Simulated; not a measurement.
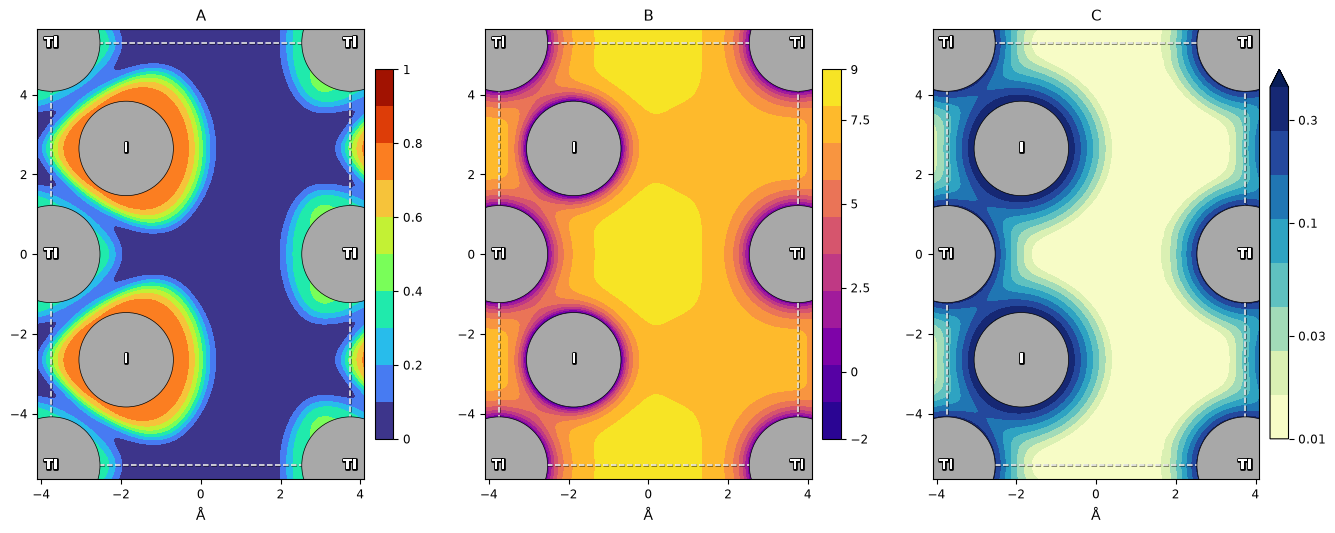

TlI: 3 fields on the (101) plane of the conventional cell, with unlabelled colour scales. Grey discs cover the atomic cores.

Space group F-43m; started from the zincblende prototype, which need not be the ambient phase; changed on purpose from its base cell (hydrostatic strain -5.0%); computed pressure about 2 GPa in this cell.

Level of theory: DFT, r2SCAN, plane waves, PAW.

Question: Match the panels to the quantities (electron localisation function, electrostatic potential energy of an electron and valence pseudo-density).

Answer: Panel A: electron localisation function. Panel B: electrostatic potential energy of an electron (low next to the atoms, rising into the space between them). Panel C: valence pseudo-density. From the grid: Tl–I (3.25 Å): ρ is about 0.18 e/Å³ halfway; the ELF is about 0.25 at the midpoint.

Run time: the r2SCAN single point behind this (2 atoms in its input) took 5.5 s of wall time on 4 threads of Arm Neoverse N1. The host was shared, and the program was a development build.
